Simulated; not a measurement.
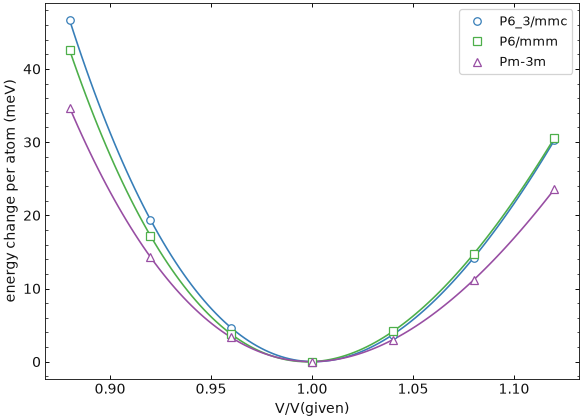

Energy change per atom against V/V(given), with one curve for each structure, for Mg. Each energy curve has its own zero, so the curves don't rank the structures.

Settings that differ: P6_3/mmc: k mesh 19×19×10; P6/mmm: k mesh 8×8×11; Pm-3m: k mesh 17×17×17; V(given) differs: P6_3/mmc 22.94 Å³/atom, P6/mmm 23.30 Å³/atom, Pm-3m 27.56 Å³/atom.

The fitted equilibrium volumes, smallest first, are P6_3/mmc 22.96, P6/mmm 23.24, Pm-3m 27.55 Å³/atom. The fitted bulk moduli, smallest first, are Pm-3m 22.8, P6/mmm 34.1, P6_3/mmc 36.0 GPa.

How it was computed, with an electronic-structure code: plane-wave DFT, scalar-relativistic PAW made under PBE with cores redone for the functional, no dispersion; the given relaxed cell is scaled uniformly, energy at zero smearing counts from the unscaled cell, pressure at the given Fermi-Dirac smearing is positive in compression. Level: PBE, no spin polarisation.

- wave cutoff: 420 eV
- smearing width: 0.1 eV

Timing: 21 timed runs behind this (PBE equation of state) needed 2.8 to 9.5 s of wall time each (median 4.7 s), on one thread (processor not recorded). The program was a development build.
